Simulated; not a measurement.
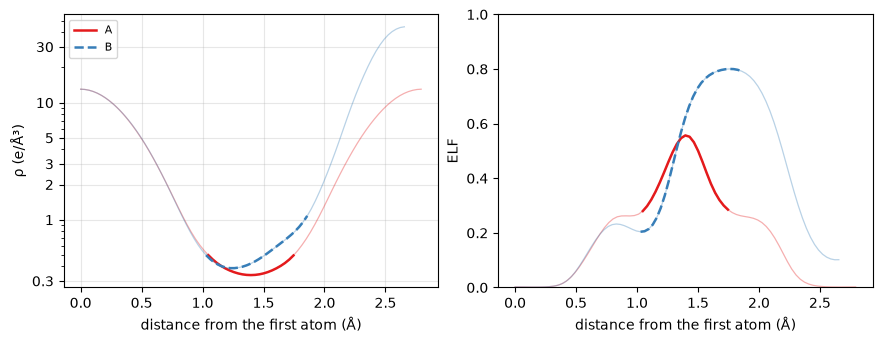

The picture shows: InSe. Valence charge density (pseudo) and ELF along straight lines between neighbouring atoms. Thin, pale parts lie inside the atomic spheres.

The calculation used DFT PBE+D3(BJ), scalar-relativistic, plane waves, PAW.

In a PAW calculation such maps are meaningful between the atoms, not at the nuclei.

```yaml
crystal:
  lattice:
    - [4.00000, 0.00000, 0.00000]
    - [-2.00000, 3.49874, 0.00000]
    - [0.00000, 0.00000, 84.48000]
  atoms:
    - { symbol: Se, position: [0.32779, 0.65558, 0.10619] }
    - { symbol: In, position: [0.99569, 0.99137, 0.12156] }
    - { symbol: In, position: [0.99574, 0.99147, 0.15463] }
    - { symbol: Se, position: [0.32779, 0.65557, 0.16995] }
    - { symbol: Se, position: [0.99784, 0.99568, 0.20496] }
    - { symbol: In, position: [0.66577, 0.33154, 0.22025] }
    - { symbol: In, position: [0.66570, 0.33141, 0.25331] }
    - { symbol: Se, position: [0.99775, 0.99551, 0.26863] }
    - { symbol: Se, position: [0.66767, 0.33533, 0.30359] }
    - { symbol: In, position: [0.33559, 0.67118, 0.31888] }
    - { symbol: In, position: [0.33553, 0.67106, 0.35194] }
    - { symbol: Se, position: [0.66759, 0.33517, 0.36726] }
    - { symbol: Se, position: [0.33764, 0.67527, 0.40227] }
    - { symbol: In, position: [0.00557, 0.01113, 0.41758] }
    - { symbol: In, position: [0.00546, 0.01092, 0.45065] }
    - { symbol: Se, position: [0.33756, 0.67513, 0.46602] }
```

Which curve belongs to which contact (In–In and In–Se)? The first atom named is at distance zero.

Curve A: In–In (2.79 Å): ρ is about 0.34 e/Å³ halfway; the ELF reaches about 0.55 near the midpoint. Curve B: In–Se (2.66 Å): ρ at the midpoint is about 0.4 e/Å³; the ELF is about 0.50 at the midpoint.

Run time: the PBE+D3(BJ) relaxation behind this (16 atoms in its input) took 10 min on 8 threads of Intel Xeon Platinum 8259CL (Skylake/Cascade Lake), with a peak memory of 7.7 GiB. Launch command: `dft run input.yaml --threads 8 --pin off --max-ram 24576MiB --backend cpu --events-out ev --progress --plain --runs-dir out`. The host was shared, so the time is rough. The program was a development build.
